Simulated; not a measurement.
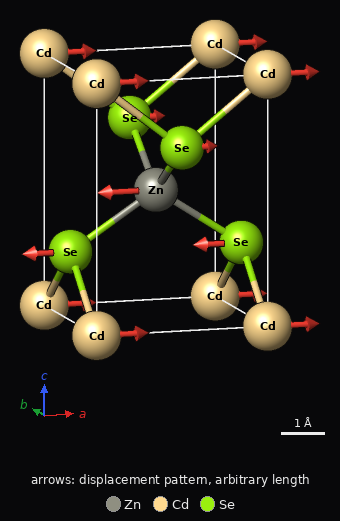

The lowest optical mode of solid ZnCdSe₂ (a generated structure), space group P-4m2 (No. 115), at the zone centre. The red arrows are the displacements of the atoms (eigenvector over the root of the mass), of arbitrary overall length and sign. The picture is a ball-and-stick view of the cell of the calculation, seen slightly off an axis.

The calculation used an electronic-structure code, DFT PBE, scalar-relativistic, plane waves, PAW. (plane-wave cutoff 420 eV; k-point mesh 6 × 6 × 6; occupations fixed; no spin polarisation)

Frequencies are those without the non-analytic (LO–TO) term.

### Is the structure stable against all modes at this point?

Yes: this softest mode has a real frequency, and so have all others here. That speaks for this wave vector alone: the rest of the zone isn't judged here. This is the E mode (doubly degenerate; one member of the set is drawn) at 53 cm⁻¹, the lowest optical level, infrared- and Raman-active by symmetry. All motion is along a; it mainly bends the Se–Zn, Cd–Se bonds; the kinetic energy is shared as Cd 36 %, Zn 33 %, Se 31 %. Its infrared intensity is 0.026 (D/Å)²/amu for the set.

Timing: the PBE phonon run behind this took 21 min of wall time on one thread of Intel Xeon at 2.7 GHz, with a peak memory of 1.9 GiB. Command: `dft run input.yaml --threads 1 --pin off --max-ram 2560MiB --backend cpu --events-out ev --progress --plain --runs-dir out`. The host was shared, and the program was a development build.
